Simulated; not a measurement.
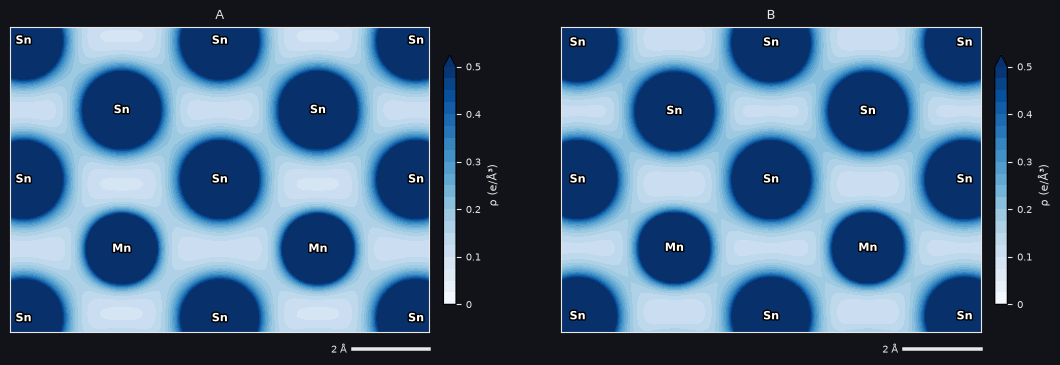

MnSn3. The valence electron density of two cells that differ in size, on the (011̄) plane of each (indices in the axes of the calculation cell), at one length scale and on one colour scale: A has 23.7 Å³ an atom and B 22.7.

Space group Fm-3m; started from the BiF3 (D0_3) prototype, which need not be the ambient phase; spin-polarised.

These are results of DFT PBE, scalar-relativistic, plane waves, PAW, not measurements.

The density is the valence pseudo-density of a PAW calculation; it isn't the true density close to the nuclei.

Q: What changes from the larger cell to the smaller?

A: From the larger cell to the smaller, the shortest Mn–Sn contact goes from 3.13 to 3.09 Å, and the density at its midpoint from 0.17 to 0.18 e/Å³; Sn–Sn goes from 3.13 to 3.09 Å, and the density at its midpoint from 0.19 to 0.21 e/Å³; the pressure goes from 2.2 to 4.8 GPa; the largest moment (Mn) goes from 4.0 to 3.9 μB.

Cost: of two timed runs behind this (PBE single point; inputs of 4 atoms), the shorter needed 45 s of wall time and the longer 49 s, on one thread of Intel Xeon at 2.5 GHz (Skylake/Cascade Lake). The hosts were shared, and the program was a development build.
